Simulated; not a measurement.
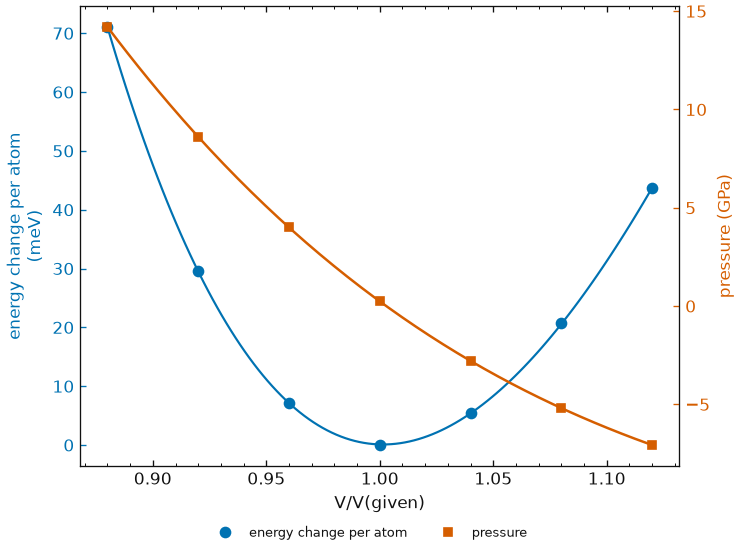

The picture above shows the energy change per atom and pressure against V/V(given) for Si, space group Fm-3m (No. 225).

Cell as given: a = 2.745 Å, b = 2.745 Å, c = 2.745 Å, α = 60.00°, β = 60.00°, γ = 60.00°; 1 atom.

Calculation: plane-wave DFT, scalar-relativistic PAW made under PBE with cores redone for the functional, no dispersion; the given relaxed cell is scaled uniformly, energy at zero smearing counts from the unscaled cell, pressure at the given Fermi-Dirac smearing is positive in compression. Level: RPBE, no spin polarisation.

```tsv
setting	value
wave cutoff	420 eV
smearing width	0.1 eV
k mesh	16×16×16
```

V(given) is 14.62 Å³/atom.

> How stiff is the solid, and where is its volume at rest?

A third-order Birch–Murnaghan fit gives V0 = 14.64 Å³/atom, B0 = 83.5 GPa and B′ = 4.5.

> Read off the course of the pressure.

It falls from 14.20 GPa at V/V(given) 0.88 to −7.07 GPa at 1.12, and changes sign near 1.00.

Cost: 7 timed runs behind this (RPBE equation of state) took 0.55 to 0.9 s of wall time each (median 0.69 s), on 2 threads (processor not recorded). The program was a development build.
